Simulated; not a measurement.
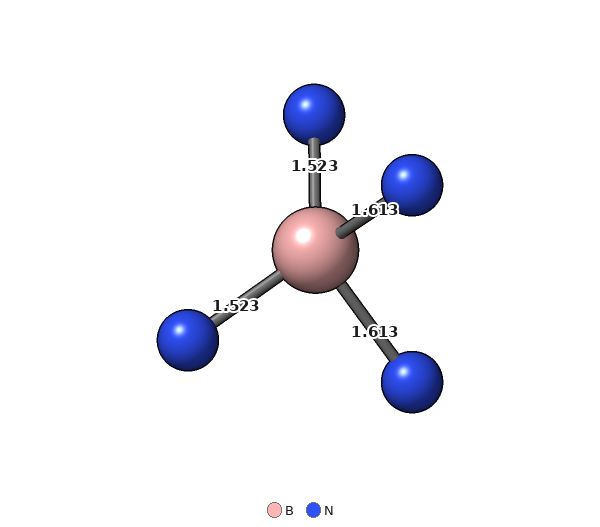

The surroundings of site B1 (at 0.750, 0.750, 0.100) in BN (Fddd, No. 70), with bond lengths in Å.

Source of the atomic positions: coordinates from a relaxation with the program, DFT PBE, scalar-relativistic, plane waves, PAW; the starting structure was generated, so it need not be a known form of this composition.

```
B N
1.0
     5.01527    0.00000    0.00000
     0.00000    6.86705    0.00000
     0.00000    0.00000    7.05200
B N
16 16
Direct
  0.75000 0.75000 0.10006
  0.75000 0.75000 0.39994
  0.00000 0.00000 0.14994
  0.50000 0.00000 0.35006
  0.75000 0.25000 0.60006
  0.75000 0.25000 0.89994
  0.00000 0.50000 0.64994
  0.50000 0.50000 0.85006
  0.25000 0.75000 0.60006
  0.25000 0.75000 0.89994
  0.50000 0.00000 0.64994
  0.00000 0.00000 0.85006
  0.25000 0.25000 0.10006
  0.25000 0.25000 0.39994
  0.50000 0.50000 0.14994
  0.00000 0.50000 0.35006
  0.50000 0.67743 0.00000
  0.50000 0.32257 0.00000
  0.75000 0.57257 0.25000
  0.75000 0.92743 0.25000
  0.50000 0.17743 0.50000
  0.50000 0.82257 0.50000
  0.75000 0.07257 0.75000
  0.75000 0.42743 0.75000
  0.00000 0.67743 0.50000
  0.00000 0.32257 0.50000
  0.25000 0.57257 0.75000
  0.25000 0.92743 0.75000
  0.00000 0.17743 0.00000
  0.00000 0.82257 0.00000
  0.25000 0.07257 0.25000
  0.25000 0.42743 0.25000
```

Bond valence s = exp((R0 − d)/b), R0 fitted to published crystal structures with b = 0.37 Å; R0 in Å: B3+–N 1.483.

> Calculate the bond-valence sum of B1 from the bonds drawn.

2 × 0.898 + 2 × 0.704 = 3.20 v.u., against a formal valence of 3: overbonded (bonds short for this ion) by 0.20.

> And over the whole structure?

```
site              x, y, z  formal valence  bond-valence sum  difference
  B1  0.750, 0.750, 0.100              +3              3.29        0.29
  N1  0.500, 0.677, 0.000              −3              3.29        0.29
```

These sums include all anions within 5 Å. The global instability index (root mean square of the differences over all atoms) is 0.29 v.u.: above 0.2, which by the usual rule of thumb marks a strained structure, or a parameter that doesn't suit the bond. Cells relaxed with PBE tend to have slightly long bonds, which would lower such sums; a cell held at other lengths needn't follow.

Time and hardware: the PBE cell relaxation behind this (8 atoms in its input) took 34 s of wall time on one thread of Intel Xeon at 2.5 GHz (Skylake/Cascade Lake), with a peak memory of 0.39 GiB. Command: `dft run input.yaml --threads 1 --pin off --max-ram 2560MiB --backend cpu --events-out ev --progress --plain --runs-dir out`. The host was shared with other jobs. The program was a development build.
